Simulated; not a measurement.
System: rocksalt TlCl, space group Fm-3m, 2 atoms in the primitive cell, relaxed with r2SCAN; unstrained, cubic a = 6.433 Å. The cell is strained biaxially in the xy plane; the length along z is relaxed again with r2SCAN. Points keep the names of the unstrained cell; those that the strain makes unlike carry their directions on the cubic axes x, y, z. Method: PBE, built-in PAW set, no spin polarisation, no spin-orbit coupling, 8×8×8 k mesh, 420 eV cutoff.

At 0 % the lowest conduction levels at the points plotted lie 2.41 eV (L), 5.00 eV (X [001]), 5.00 eV (X [100]/[010]) and 6.92 eV (Γ) above the valence top at L.

> How does each level move from −2.5 % to +1 %?

L rises by 0.21 eV, X [001] rises by 0.31 eV, X [100]/[010] falls by 0.17 eV and Γ goes from 6.67 through a maximum of 6.92 eV near 0 % to 6.82 eV. Unstrained, the X points are equivalent. At −2.5 % the lowest conduction level is 4.77 eV at X [001] and 5.12 eV at X [100]/[010] above the valence top, a splitting of 0.35 eV, or 140 meV for each 1 % of strain on average. The lowest is the one at L, over the whole range, so among these points the gap stays direct.

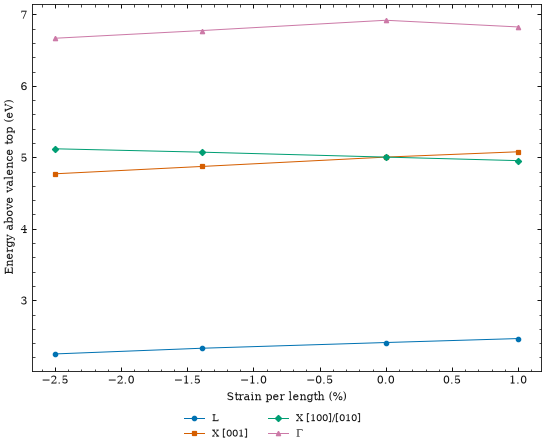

Lowest conduction level at each named k point, counted from the valence-band top at L.

```
 strain  L (eV)  X [001] (eV)  X [100]/[010] (eV)  Γ (eV)
 −2.5 %    2.25          4.77                5.12    6.67
−1.39 %    2.33          4.87                5.07    6.77
    0 %    2.41          5.00                5.00    6.92
   +1 %    2.46          5.08                4.95    6.82
```

Spin-orbit coupling is left out, which matters for Tl. The usual form of TlCl is CsCl-type.

Cost: 4 timed runs behind this (PBE single point; inputs of 2 atoms) took 2.2 to 6 s of wall time each, on 2 to 4 threads (processor not recorded). Launch command of the longest: `dft run input.yaml --threads 2 --pin off --max-ram 2211MiB --backend cpu --events-out ev --progress --plain --runs-dir out`. The program was a development build.
